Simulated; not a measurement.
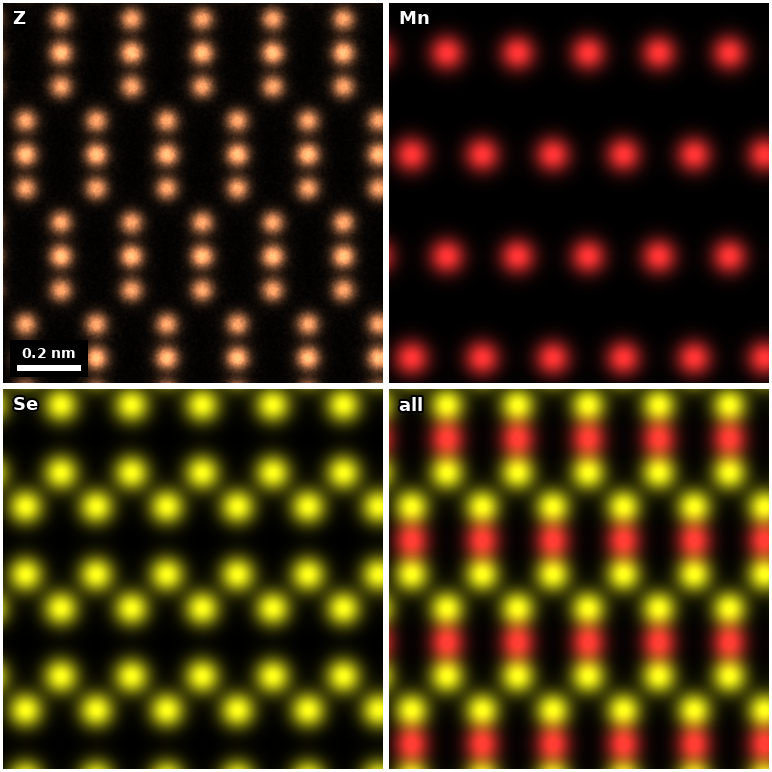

A crystal along [201]. Panel Z: Simulated incoherent Z contrast: every atom adds Z^1.7 spread by a probe of 0.56 Å full width; channelling and multiple scattering are left out. The probe carries 25 % of its weight in a tail 2.5 times as wide. Shot noise was added. The other panels are simulated element maps (the number of atoms of one element along the beam, blurred by 0.9 Å; each on its own scale, no channelling); the last overlays them.

Question: Which columns does each element occupy?

Answer: The projected cell (2.23 × 3.40 Å, 109°) holds 3 columns: 2 of Se and 1 of Mn. No column is shared by two of the mapped elements. The brightest columns of the Z-contrast image hold Mn.

The crystal is MnSe (P6_3/mmc, No. 194). Model: coordinates from a relaxation at fixed volume with the program, DFT PBEsol, scalar-relativistic, plane waves, PAW; the starting structure was generated, so it need not be a known form of this composition.

The PBEsol fixed-volume relaxation behind this (4 atoms in its input) took 22 s on 4 threads of Arm Neoverse N1. Command: `dft run input.yaml --threads 4 --pin off --max-ram 4096MiB --backend cpu --events-out ev --progress --plain --runs-dir out`. The host was shared with other jobs. The program was a development build.
